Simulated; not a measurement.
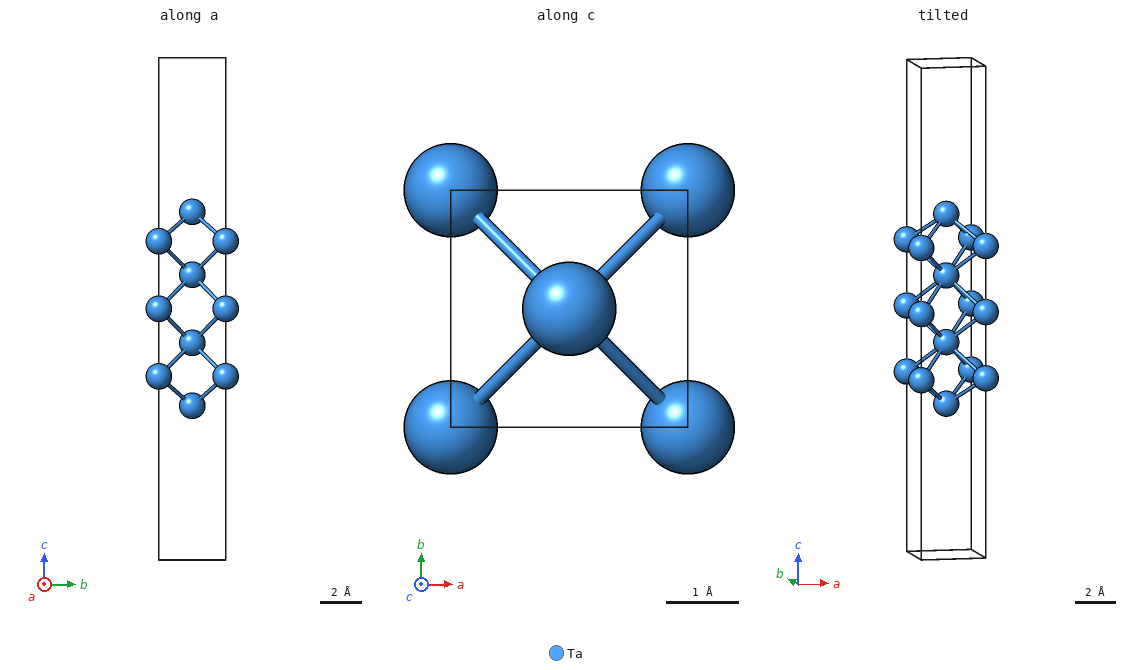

The figure gives a ball-and-stick picture of the atoms, viewed along the a axis, along the c axis and slightly off an axis. The lines enclose the simulation cell; boundary atoms appear with their images. Cell: a = 3.319 Å, b = 3.319 Å, c = 24.957 Å, α = 90.00°, β = 90.00°, γ = 90.00°.

Describe the arrangement of the atoms.

- The element is tantalum.
- The cell holds seven atoms.
- Coordination numbers (contacts within bonding distance): Ta 4 to 8 (mean 6.9). Some metal-metal contacts may not be counted.

Starting structure: the standard structure of this element; a slab was cut from it. The atoms were relaxed in a fixed cell with DFT PBE, scalar-relativistic, plane waves, PAW.

A run of the PBE relaxation behind this (7 atoms in its input) took 1.8 min (wall time) on 2 threads of Arm Neoverse V1, with a peak memory of 0.61 GiB. The host was shared with other jobs. The program was a development build.
